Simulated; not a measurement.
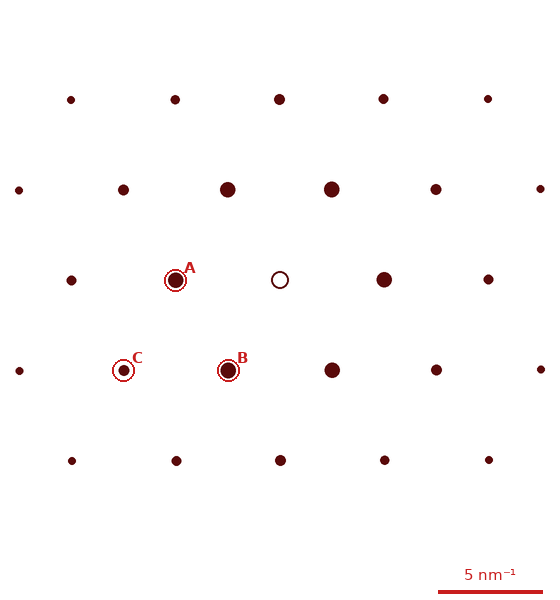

Computed electron diffraction pattern, 200 kV, single scattering only, B = 0.8 Å². The zone axis points towards the electron source and the pattern is seen from the source side.

Se, space group Pm-3m (No. 221), a = 2.81 Å. Structure: the geometry relaxed with DFT, r2SCAN, plane waves (500 eV) with PAW, scalar-relativistic; the starting structure was generated, so it need not be a known form of this composition.

```json
{"atom": "Se", "site": "1a", "symmetry": "m-3m", "x": "0.0000", "y": "0.0000", "z": "0.0000"}
```

Spot A is indexed -1 1 0 and spot B -1 0 1.

Question: Index the other marked spot.

Answer: C = A + B = -2 1 1 (d = 1.149 Å).

Question: Give [uvw].

Answer: The cross product of A and B is parallel to [111]; every spot obeys hu + kv + lw = 0.

Time and hardware: the r2SCAN relaxation behind this took 13 s of wall time on one thread of Intel Xeon Platinum 8259CL (Skylake/Cascade Lake). The host was shared, and the program was a development build.
